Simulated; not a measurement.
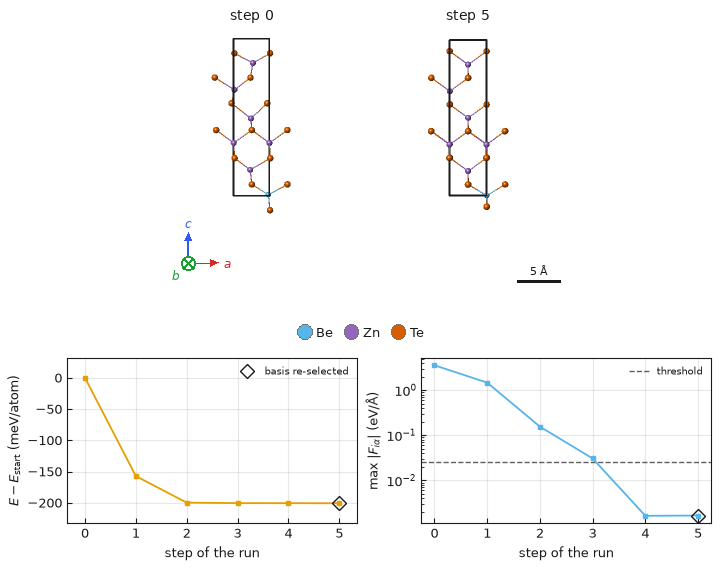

First and last geometry of a relaxation of crystalline BeZn$_{5}$Te$_{6}$ (a generated structure, set up in P1) (coarse preliminary run), with the history of the run. A ball-and-stick model of the cell of the calculation, seen along the b axis.

Level of theory: DFT PBE, scalar-relativistic, plane waves, PAW.

Input
```yaml
crystal:
  lattice:
    - [4.1769137475, -0.0348150663, 0.0008710064]
    - [-0.0348150663, 4.3559531275, -0.0168231664]
    - [0.0037125369, -0.0717062749, 18.3775863796]
  atoms:
    - { symbol: Be, position: [-0.0246470967, -0.0248122652, 0.0064573331] }
    - { symbol: Zn, position: [0.4667465713, 0.4759152553, 0.1647159847] }
    - { symbol: Zn, position: [0.0056907829, 0.0044030753, 0.3362899766] }
    - { symbol: Zn, position: [0.4873405699, 0.4952083874, 0.4922730161] }
    - { symbol: Zn, position: [1.0252414385, -0.0106064462, 0.6751013271] }
    - { symbol: Zn, position: [0.5415598278, 0.490722415, 0.8456507583] }
    - { symbol: Te, position: [0.5126619148, 0.0323167742, 0.0720419429] }
    - { symbol: Te, position: [0.0306656504, 0.4960551707, 0.2391298008] }
    - { symbol: Te, position: [0.5114943769, 0.0208631183, 0.4185150492] }
    - { symbol: Te, position: [0.9442440516, 0.4946909087, 0.5892396398] }
    - { symbol: Te, position: [0.4758141125, 0.0144037738, 0.7529673278] }
    - { symbol: Te, position: [0.0231878002, 0.5108398328, 0.9076178435] }
basis:
  ecutwfc: 420
kpoints:
  mp_grid: { grid: [4, 4, 1] }
hamiltonian:
  xc: pbe
scf:
  occupations: { method: gaussian, width: 0.1 }
  lower_state_search: "off"
output:
  forces: true
  stress: true
  eigenvalues: true
relax:
  adjacent_minimum: "off"
  f_tol: 0.025
  max_steps: 60
  cell: { stress_tol: 0.25 }
```

Command:
```bash
dft run input.yaml --threads 1 --pin off --max-ram 2560MiB --backend cpu --events-out ev --progress --plain --runs-dir out
```

Question: Did the run converge, and what did it change?

Answer: It converged. Te12 moves most relative to the cell: 0.39 Å along [−2 −1 2]. By element the largest moves are Te 0.39 Å, Zn 0.22 Å, Be 0.19 Å. The drawn cell changes as follows: a 4.177 → 4.322 Å (+3.5 %), b 4.356 → 4.322 Å (−0.8 %), c 18.378 → 18.220 Å (−0.9 %), α 90.4° → 90.0°, γ 90.9° → 90.0°; the volume changes by +1.8 %. Near-neighbour distances that change, for instance: Be1–Te12 2.972 → 2.524 Å, Zn2–Te8 2.280 → 2.663 Å, Zn6–Te12 2.312 → 2.672 Å, Zn2–Te7 2.977 → 2.672 Å. Among the angles between lasting bonds that change: Zn6–Te12–Zn6 122.6° → 107.9°, Te12–Zn6–Te12 122.6° → 107.9°, Te7–Be1–Te12 120.0° → 105.5°. The space group (tolerance 0.01 Å) goes from P1 (No. 1) to P-4m2 (No. 115). The energy falls by 201 meV per atom in 4 accepted moves (5 points after the start). Largest force component: 3.6 eV/Å at the start, 0.0017 eV/Å at the end. The pressure goes from 3.71 to 0.00 GPa. At 1 point the geometry stayed and the basis and grid were re-selected for the new cell (energy shift of 0.1 meV per atom at most each time).

The PBE cell relaxation behind this (12 atoms in its input) needed 78 s (wall time) on one thread of AMD EPYC 9R45 (Zen 5), with a peak memory of 0.69 GiB. The host was shared with other jobs. The program was a development build.
